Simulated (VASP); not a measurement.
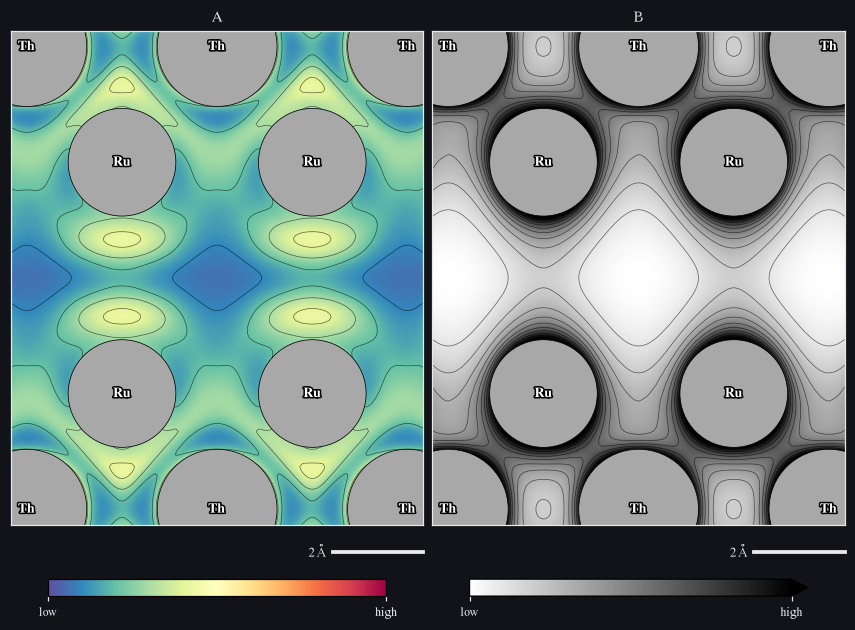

ThRu2: 2 fields on the (100) plane of the conventional cell, with unlabelled colour scales. Grey discs cover the atomic cores.

Space group I4/mmm; a generated structure, not necessarily the stable one; computed pressure about −23 GPa in this cell.

Method: VASP, Kohn-Sham DFT of a periodic cell, r2SCAN, VASP PAW PBE potentials, recommended.

Which field does each panel show? The fields are: electron localisation function and valence pseudo-density.

Panel A: electron localisation function. Panel B: valence pseudo-density. From the grid: Th–Ru (3.31 Å): ρ is about 0.19 e/Å³ halfway; the ELF is about 0.25 at the midpoint (no shared electron pair shows on this line).

Run time: the r2SCAN single point behind this (3 atoms in its input) needed 10 min on one MPI rank of Intel Xeon Platinum 8375C (Ice Lake). The host was shared with other jobs, which can slow a run.
